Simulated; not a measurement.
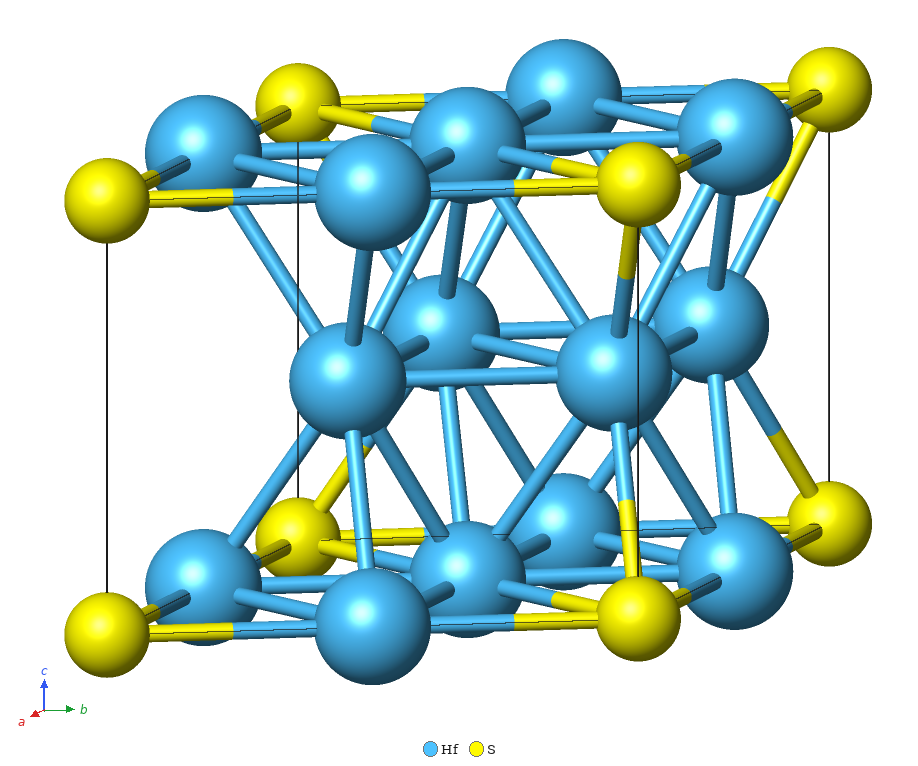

The structure above is drawn in ball-and-stick style and viewed slightly off an axis. The wireframe shows the conventional unit cell. Cell: a = 6.20 Å, b = 6.20 Å, c = 5.09 Å, α = 90.00°, β = 90.00°, γ = 120.00°.

Origin of the cell: a structure type filled with these elements by a generator (whether the compound takes this form wasn't checked). Earlier steps of the study, as a rule a relaxation of our own, may have changed the cell and positions, so they can lie some per cent off the listed ones. It was run through an electronic-structure code as a DFT input.

Q: In words:

A: It has the composition Hf₇S. Symmetry: P-6m2 (No. 187), primitive hexagonal lattice. The cell comprises 1 formula unit: 7 Hf, 1 S. The neighbours of S are twelve Hf in an anticuboctahedral arrangement at about 3.1 Å. Hf takes three kinds of site: 3j with ten Hf and two S in an anticuboctahedral arrangement (about 3.1 Å to Hf, 3.1 Å to S); 3k with ten Hf and two S in an anticuboctahedral arrangement (about 3.1 Å to Hf, 3.1 Å to S); 1f with twelve Hf in an anticuboctahedral arrangement at about 3.1 Å. The bonds build a three-dimensional framework.

The calculation used an electronic-structure code, DFT PBE, scalar-relativistic, plane waves, PAW, with a cutoff energy of 420 eV, a 6×6×8 mesh of k-points, Gaussian smearing of 0.1 eV, no spin polarisation.

Q: Is it conducting or gapped at this level?

A: No gap: in this calculation bands cross the Fermi level.

Q: What charge does Bader's analysis assign to each element?

A: Hf -0.03 to +0.25 e; S -1.27 e.

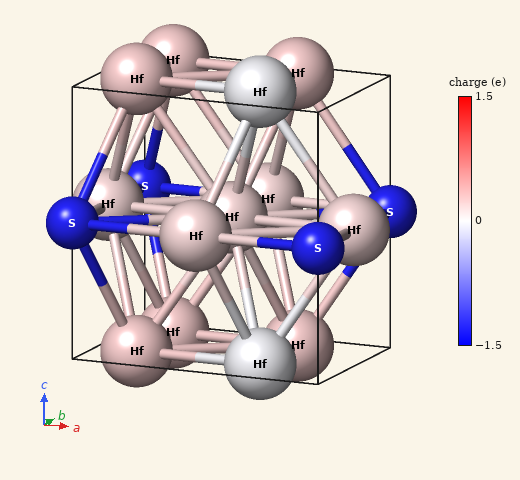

The atoms coloured by those charges. The run's cell of 8 atoms is drawn, so axes and origin can differ from the first picture.

Q: Does this geometry sit at a stationary point of the energy?

A: Yes. All forces vanish to within 0.01 eV/Å. The pressure is 0.0 GPa, close to zero.

The PBE single point behind this (8 atoms in its input) took 2.5 min of wall time on one thread of AMD EPYC 9R45 (Zen 5), with a peak memory of 1.5 GiB. Launch command: `dft run input.yaml --threads 1 --pin off --max-ram 2560MiB --backend cpu --events-out ev --progress --plain --runs-dir out`. The host was shared, and the program was a development build.
